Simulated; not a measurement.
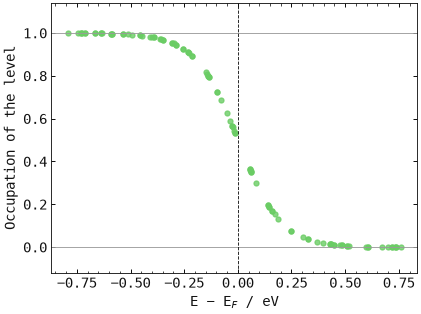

Occupations of the one-electron levels of the k mesh against their energy, from a run on RhO$_{2}$, space group P4_2/mnm (No. 136), 6 atoms in the cell, with the program.

Name the smearing function and its width.

Answer. Fermi-Dirac smearing with a width of 0.1 eV. The occupations stay between 0 and 1 and have long exponential tails; the slope at the Fermi level is 1/(4 × width).

Time and hardware: the run behind this (6 atoms in its input) took 44 s (wall time) on one thread (processor not recorded). The program was a development build.
